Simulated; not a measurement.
## Geometry relaxation, with input and output: Pt (part 2 of 2)

The same run, continued: Pt (P6₃/mmc, 2 atoms in the cell); DFT, PBE, all-electron LAPW, non-relativistic, no spin polarisation; 17×17×9 k-mesh, Fermi–Dirac smearing of 0.05 eV. It belongs to a series of runs on one base structure; here: hcp relaxed, LAPW.

Geometry of the input (Å; fractional positions):
```
2.7612  0.0000  0.0000
-1.3806  2.3913  0.0000
0.0000  0.0000  4.7711
Pt 0.3333  0.6667  0.2500
Pt 0.6667  0.3333  0.7500
```

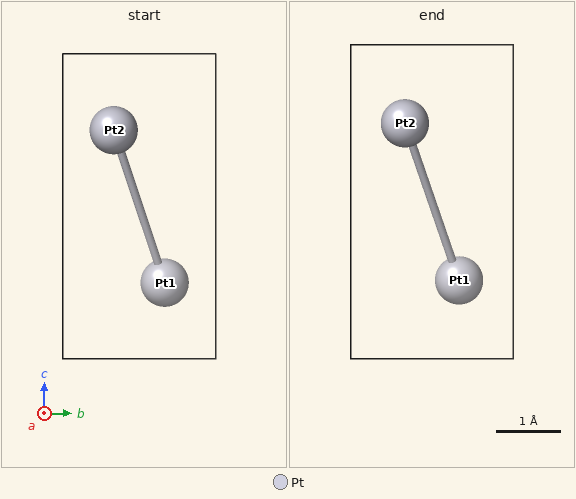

Before (left) and after (right) the relaxation, at one scale (ball-and-stick view of the cell of the calculation, along the a axis). Over 3 geometry steps the energy falls by 225 meV per atom. All forces vanish by symmetry, so only the cell relaxes. Pressure: 32.02 GPa at the start and −0.03 GPa at the end. No atom moves by more than 0.005 Å relative to the cell. The volume changes by +16.4 %, with a = b 2.761 → 2.936 Å (+6.3 %), c 4.771 → 4.914 Å (+3.0 %). Among the contacts that change: Pt1–Pt1 2.761 → 2.936 Å, Pt1–Pt2 2.869 → 2.985 Å. The space group stays P6_3/mmc (No. 194). A last SCF at the same geometry on a re-selected plane-wave basis shifts the energy by next to nothing (0.0 meV per atom). (Atoms are counted from 1 in the order of the input.)

```
basis re-selected at this cell: Δ(F+E_penalty+E_count) = -4.468e-6 eV, ΔP = -0.000 GPa vs the last step (what re-selecting the basis moved, after the strain that the cell walked since its last selection, with what the two solves' SCF thresholds leave and, on support functions, any second-order correction that the steps lacked; it is no measure of the basis error at this ecutwfc). The dense FFT grid was sized anew with the basis: this SCF ran on 18×18×30 points, the steps before it on 16×16×30, so part of this shift can come from that change (see relax.cell in the input reference). This SCF's stress stands 3.93e-2 GPa from its target on what of the cell is left free (relax.cell.stress_tol is 5.00e-2 GPa) and its largest allowed force component is 1.85e-17 eV/Å (relax.f_tol is 5.00e-3 eV/Å): within both
SCF converged after 3 iterations
Free energy (F): -943417.742573 eV
Harris-Foulkes:  -943417.742573 eV  (|F-HF|=0.00e0)
Internal energy: -943417.701727 eV  (E = F + TS)
E sigma→0 (E₀):  -943417.722150 eV
Entropy (-TS):   -0.040845 eV (-20.423 meV/atom)
Fermi energy:    22.436384 eV
--- Per-component energies (eV) ---
  E_band       = -12722.463754
  E_kinetic    = 943182.191834
  E_xc         = -18224.630539
  E_electrostatic = -1868375.263023  (all electrons and nuclei)
  E_smearing   = -0.040845  (= −TS)
  E_closure    = 0.000000  (closes the sum)
  E_atoms      = -943407.563283  (free atoms, spherical and without spin; not in F)
  Σ components = -943417.742573   (vs F -943417.742573, Δ=0.00e0)
  Basis errors (estimates in eV, not in F): energy 1.2e-4 per atom: plane waves 1.1e-4 (5.5e-5 summed), levels above the bands 7.4e-183, relativity 0.0e0, radial functions 1.2e-5, core shells 8.7e-9; eigenvalues (radial functions only) 3.8e-7; not estimated: angular momenta, meshes, grids; target (lapw.basis_error) 5.0e-4; muffin-tin radii Pt 1.409 Å
--- Forces (eV/Å), atoms counted from 1 ---
  atom   1  Pt     0.00000000     0.00000000     0.00000000
  atom   2  Pt     0.00000000    -0.00000000     0.00000000
  max |Σ_I F_I| component: 4.63e-18 eV/Å
--- Stress (GPa, compression-positive) ---
       -0.039288      -0.000000       0.000000
        0.000000      -0.039288       0.000000
        0.000000       0.000000      -0.006616
  P = ⅓ Tr σ = -0.0284 GPa (-0.284 kbar)
--- Band table (eV; the first three rows and the last of 165) ---
  k-point 0: bands = ["-454.3639", "-454.3639", "-454.3639", "-454.3639", "-454.3253", "-454.3253", "-282.9991", "-282.9991", "-282.9991", "-282.9991", "-282.9727", "-282.9727", "-282.9595", "-282.9595", "-282.9595", "-282.9595", "-54.4714", "-54.4714", "-54.4705", "-54.4705", "-54.4341", "-54.4338", "-54.4324", "-54.4324", "-54.4324", "-54.4324", "-54.4308", "-54.4308", "-54.4305", "-54.4305", "-52.3018", "-52.2575", "-23.3755", "-23.1448", "-23.1448", "-23.1013", "-23.1013", "-23.0546", "16.8718", "17.7078", "19.5806", "19.8078", "19.8078", "20.1236", "20.1236", "20.8245", "20.8245", "22.1808", "22.1808", "23.7267", "29.3374", "37.6557", "38.8955", "39.7520", "42.6323", "42.6323", "43.9902", "43.9902"]
  k-point 1: bands = ["-454.3639", "-454.3639", "-454.3639", "-454.3639", "-454.3253", "-454.3253", "-282.9991", "-282.9991", "-282.9991", "-282.9991", "-282.9727", "-282.9727", "-282.9595", "-282.9595", "-282.9595", "-282.9595", "-54.4714", "-54.4714", "-54.4705", "-54.4705", "-54.4341", "-54.4339", "-54.4324", "-54.4324", "-54.4324", "-54.4324", "-54.4308", "-54.4308", "-54.4305", "-54.4305", "-52.3005", "-52.2588", "-23.3660", "-23.1435", "-23.1435", "-23.1026", "-23.1026", "-23.0644", "16.9641", "17.7358", "19.5574", "19.7838", "19.7838", "20.0927", "20.0927", "20.9017", "20.9017", "22.1664", "22.1664", "23.2873", "29.9077", "37.4318", "39.1505", "39.5257", "42.2958", "42.2958", "44.5674", "44.5674"]
  k-point 2: bands = ["-454.3639", "-454.3639", "-454.3639", "-454.3639", "-454.3253", "-454.3253", "-282.9991", "-282.9991", "-282.9991", "-282.9991", "-282.9727", "-282.9727", "-282.9595", "-282.9595", "-282.9595", "-282.9595", "-54.4714", "-54.4714", "-54.4705", "-54.4705", "-54.4341", "-54.4339", "-54.4324", "-54.4324", "-54.4324", "-54.4324", "-54.4308", "-54.4308", "-54.4305", "-54.4305", "-52.2966", "-52.2627", "-23.3385", "-23.1398", "-23.1398", "-23.1064", "-23.1064", "-23.0926", "17.2246", "17.8125", "19.5082", "19.7405", "19.7405", "20.0115", "20.0115", "21.0981", "21.0981", "22.1145", "22.1145", "22.3216", "31.2619", "37.0798", "39.0180", "39.3842", "41.9000", "41.9000", "44.0653", "44.0653"]
  k-point 164: bands = ["-454.3639", "-454.3639", "-454.3639", "-454.3639", "-454.3253", "-454.3253", "-282.9991", "-282.9991", "-282.9991", "-282.9991", "-282.9727", "-282.9727", "-282.9595", "-282.9595", "-282.9595", "-282.9595", "-54.4714", "-54.4714", "-54.4709", "-54.4709", "-54.4338", "-54.4338", "-54.4324", "-54.4323", "-54.4323", "-54.4323", "-54.4310", "-54.4309", "-54.4309", "-54.4308", "-52.2382", "-52.2377", "-23.3731", "-23.3701", "-23.3235", "-23.3100", "-23.1370", "-23.1337", "18.6022", "18.6660", "19.0782", "19.2086", "19.8501", "19.9256", "20.6709", "20.8084", "22.2184", "22.2759", "28.9233", "28.9455", "30.8191", "31.2066", "31.6782", "32.2223", "39.6432", "39.7470", "40.9525", "42.0108"]
--- Relaxed structure (4 steps of the walk, 4 accepted, 1 SCFs on fresh bases) ---
  F+E_penalty+E_count = -943417.74257260 eV   max|allowed force component| = 1.850e-17 eV/Å   (the final SCF, on the basis selected at the relaxed cell)
  cell:  # Å, volume = 36.6755 Å³
    - [2.9355082418944543, 5.612701951854885e-35, 0.0]
    - [-1.4677541209472271, 2.5422247104991924, 0.0]
    - [0.0, 0.0, 4.914495437013863]
  atoms:
    - { symbol: Pt, position: [0.3333333333333333, 0.6666666666666666, 0.25] }
    - { symbol: Pt, position: [0.6666666666666666, 0.3333333333333333, 0.75] }
--- Löwdin populations: 2 sites ---
  site symbol       q [e]
     0     Pt     77.9235
     1     Pt     77.9235
  spilling = 0.000981 (of n_electrons = 156.000000)
```

## File populations.tsv
```
# site	symbol	l	j	q
# orbitals = lowdin
# n_electrons = 156.000000
# spilling = 0.000981
# projection_atom_Pt: 1s2 2s2 2p6 3s2 3p6 3d10 4s2 4p6 4d10 4f14 5s2 5p6 5d9 6s1
0	Pt	0_1S	-	2.000000
0	Pt	0_2S	-	1.999989
0	Pt	0_3S	-	1.999872
0	Pt	0_4S	-	1.998730
0	Pt	0_5S	-	1.981364
0	Pt	0_6S	-	0.730238
0	Pt	1_2P	-	6.000000
0	Pt	1_3P	-	5.999999
0	Pt	1_4P	-	5.999959
0	Pt	1_5P	-	5.995546
0	Pt	2_3D	-	10.000000
0	Pt	2_4D	-	9.999994
0	Pt	2_5D	-	9.217819
0	Pt	3_4F	-	13.999997
1	Pt	0_1S	-	2.000000
1	Pt	0_2S	-	1.999989
1	Pt	0_3S	-	1.999872
1	Pt	0_4S	-	1.998730
1	Pt	0_5S	-	1.981364
1	Pt	0_6S	-	0.730238
1	Pt	1_2P	-	6.000000
1	Pt	1_3P	-	5.999999
1	Pt	1_4P	-	5.999959
1	Pt	1_5P	-	5.995546
1	Pt	2_3D	-	10.000000
1	Pt	2_4D	-	9.999994
1	Pt	2_5D	-	9.217819
1	Pt	3_4F	-	13.999997
```

## Trajectory as extended XYZ (Å, eV, eV/Å), 5 frames, from step=1 to step=5
```
2
Lattice="2.7612 0.0000 0.0000 -1.3806 2.3913 0.0000 0.0000 0.0000 4.7711" Properties=species:S:1:pos:R:3:forces:R:3 step=1 energy=-943417.29332 pressure_GPa=32.02
Pt    0.0000    1.5942    1.1928    0.0000   0.0000   0.0000
Pt    1.3806    0.7971    3.5783    0.0000   0.0000   0.0000
2
Lattice="2.8954 0.0000 0.0000 -1.4477 2.5075 0.0000 0.0000 0.0000 4.9575" Properties=species:S:1:pos:R:3:forces:R:3 step=2 energy=-943417.73226 pressure_GPa=2.79
Pt    0.0000    1.6717    1.2394    0.0000   0.0000   0.0000
Pt    1.4477    0.8358    3.7182    0.0000   0.0000   0.0000
2
Lattice="2.9160 0.0000 0.0000 -1.4580 2.5253 0.0000 0.0000 0.0000 4.9527" Properties=species:S:1:pos:R:3:forces:R:3 step=3 energy=-943417.74035 pressure_GPa=0.81
Pt    0.0000    1.6835    1.2382    0.0000   0.0000   0.0000
Pt    1.4580    0.8418    3.7145    0.0000   0.0000   0.0000
2
Lattice="2.9355 0.0000 0.0000 -1.4678 2.5422 0.0000 0.0000 0.0000 4.9145" Properties=species:S:1:pos:R:3:forces:R:3 step=4 energy=-943417.74257 pressure_GPa=-0.03
Pt    0.0000    1.6948    1.2286    0.0000   0.0000   0.0000
Pt    1.4678    0.8474    3.6859    0.0000   0.0000   0.0000
2
Lattice="2.9355 0.0000 0.0000 -1.4678 2.5422 0.0000 0.0000 0.0000 4.9145" Properties=species:S:1:pos:R:3:forces:R:3 step=5 energy=-943417.74257 pressure_GPa=-0.03
Pt    0.0000    1.6948    1.2286    0.0000   0.0000   0.0000
Pt    1.4678    0.8474    3.6859    0.0000   0.0000   0.0000
```

## Summary

| quantity | value |
| --- | --- |
| outcome | converged |
| space group (tolerance 0.01 Å) | P6₃/mmc (194) |
| electrons in bands | 96 |
| free energy | −943417.7426 eV |
| Fermi energy | 22.436 eV |
| pressure | −0.03 GPa |
| final volume | 36.68 Å³ |
| largest force (length of the vector) at the end | under 0.001 eV/Å |
| final cell | a = 2.936 Å, b = 2.936 Å, c = 4.914 Å, α = 90.00°, β = 90.00°, γ = 120.00° |
| wall time | 5.8 min |
| peak memory | 0.91 GiB |

## Notes

Spin–orbit coupling is left out, which matters for Pt.

Hardware used: one thread of Arm Neoverse V2. The host was shared with other jobs. The program was a development build.
